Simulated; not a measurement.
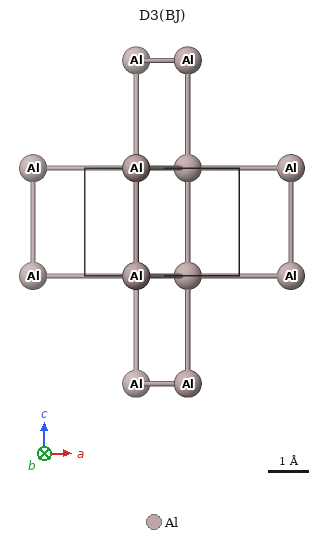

Crystalline Al (a generated structure, set up in P6/mmm), relaxed (cell and atoms) with several dispersion corrections. The picture shows the result with D3(BJ). A ball-and-stick model of the cell of the calculation, seen along the b axis.

Computed with an electronic-structure code: PBE, built-in PAW. Set-up: plane-wave cutoff 420 eV; k-point mesh 7 × 7 × 10; occupations fermi-dirac; smearing width 0.05 eV; no spin polarisation; cell and atoms relaxed; force threshold 0.01 eV/Å.

```csv
dispersion correction,volume (Å³/atom),a (Å),c (Å)
D3(BJ),23.768,4.498,2.713
none,?,?,?
D4,23.768,4.497,2.714
D3(BJ)-ATM,23.817,4.501,2.715
```

One row is withheld. What does the calculation give there?

With none the volume is the largest of the series, above D3(BJ)-ATM (23.817). The calculation gives 24.602 Å³/atom (a = 4.550 Å, c = 2.744 Å). In order of volume: D3(BJ) ≈ D4 < D3(BJ)-ATM < none; the spread is 3.5 %.

Whether another phase lies lower wasn't checked.

Timing: 4 timed runs behind this (inputs of 2 atoms) needed 2.6 to 2.8 s of wall time each, on 2 threads of Arm Neoverse V2. Of these: PBE+D3(BJ) cell relaxation, 2.6 s; PBE+D4 cell relaxation, 2.6 s; PBE cell relaxation, 2.6 s. This isn't a like-for-like benchmark. The hosts were shared with other jobs. The program was a development build.
